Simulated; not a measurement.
```xyz
4
Lattice="4.0264 0.0000 0.0000 -2.0132 3.4870 0.0000 0.0000 0.0000 4.7311" Properties=species:S:1:pos:R:3 pbc="T T T"
Si    0.0000    2.3247    3.5483
Si    2.0132    1.1623    1.1828
Ru    0.0000    2.3247    1.1828
Ru    2.0132    1.1623    3.5483
```

Space group P6₃/mmc; a structure from a database of computed crystals, not necessarily the ambient phase; started from the BeO-186 prototype, which need not be the ambient phase; computed without spin polarisation.

Level of theory: DFT, r2SCAN+rVV10, plane waves, PAW.

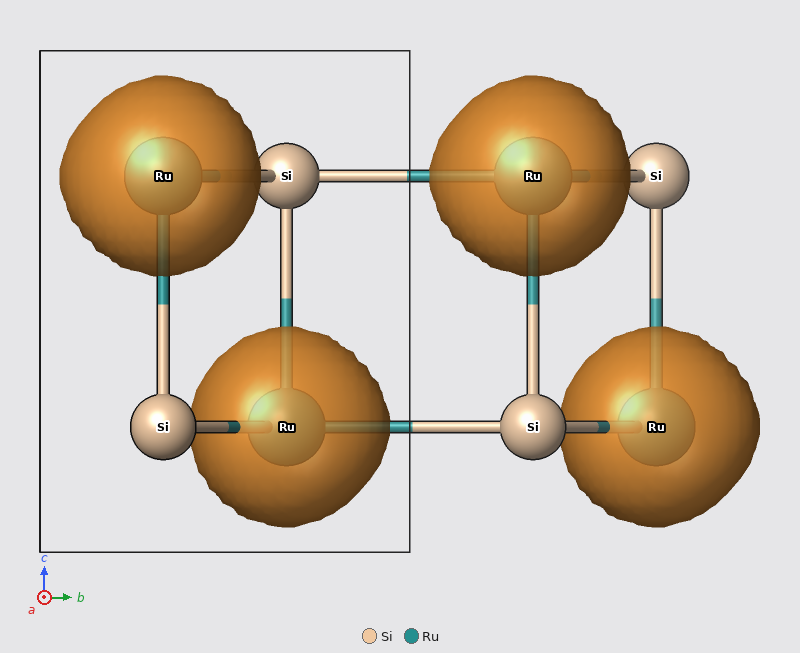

SiRu. Isosurface of the valence electron density at 1 e/Å³ (orange), seen along the a axis. Sticks mark near contacts.

The density is the valence pseudo-density of a PAW calculation; it isn't the true density close to the nuclei.

**How is the density connected at this value?**

At this value the density breaks into separate islands; it holds about 60 % of the electrons treated as valence (semicore included). It bridges none of the near contacts. It is pinched off along the shortest Si–Ru (2.32 Å) and Si–Ru (2.37 Å) contacts. On the grid the lowest density along these lines, outside the cores, is 0.51 e/Å³ (Si–Ru, 2.32 Å) and 0.46 e/Å³ (Si–Ru, 2.37 Å).

Cost: the r2SCAN+rVV10 single point behind this (4 atoms in its input) took 13 s on 2 threads of AMD EPYC 7R43 (Zen 3), with a peak memory of 0.72 GiB. The command was `dft run input.yaml --threads 2 --pin off --max-ram 2211MiB --backend cpu --events-out ev --progress --plain --runs-dir out`. The host was shared, so the time is rough. The program was a development build.
